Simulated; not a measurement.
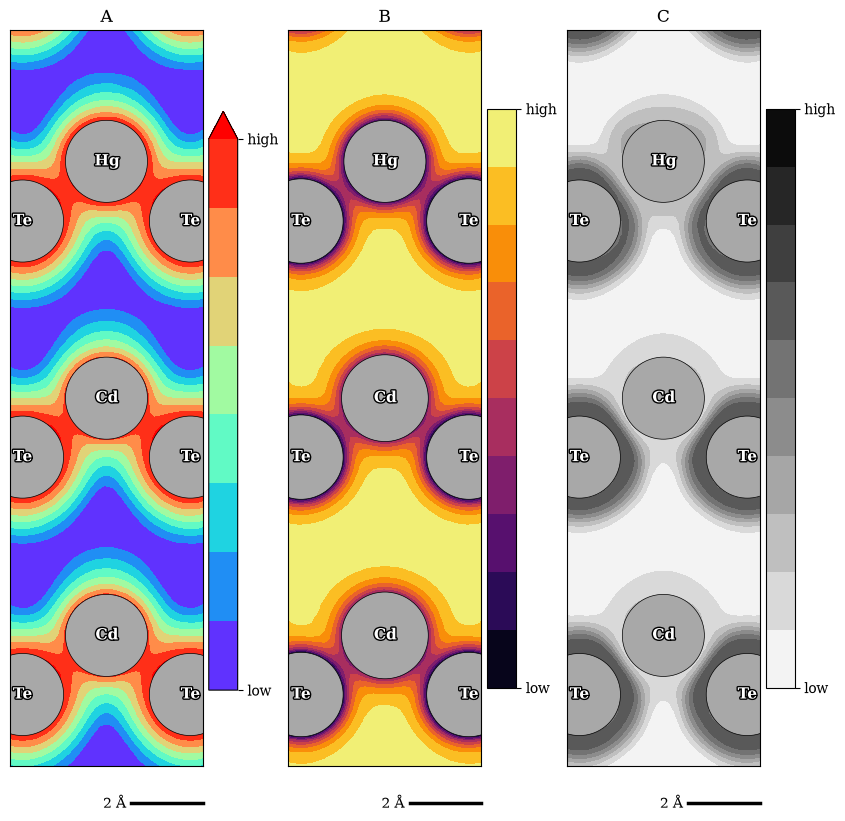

Cd$_{2}$HgTe$_{3}$: 3 fields on the (010) plane of the conventional cell, with unlabelled colour scales. Grey discs cover the atomic cores.

Space group I-4m2; a structure generated by program, which may or may not match a known phase.

Theory: DFT PBE, scalar-relativistic, plane waves, PAW.

**Match the panels to the quantities (electron localisation function, electrostatic potential energy of an electron and valence pseudo-density).**

Panel A: valence pseudo-density. Panel B: electrostatic potential energy of an electron (low next to the atoms, rising into the space between them). Panel C: electron localisation function. From the grid: Cd–Te (2.87 Å): ρ at the midpoint is about 0.32 e/Å³; the ELF is about 0.50 at the midpoint and 0.15 at its lowest between the atoms. Hg–Te (2.88 Å): ρ is about 0.34 e/Å³ halfway; the ELF is about 0.40 at the midpoint and 0.25 at its lowest between the atoms.

Run time: the PBE cell relaxation behind this (6 atoms in its input) needed 23 min on one thread of Intel Xeon at 2.5 GHz (Skylake/Cascade Lake), with a peak memory of 1.6 GiB. The host was shared, and the program was a development build.
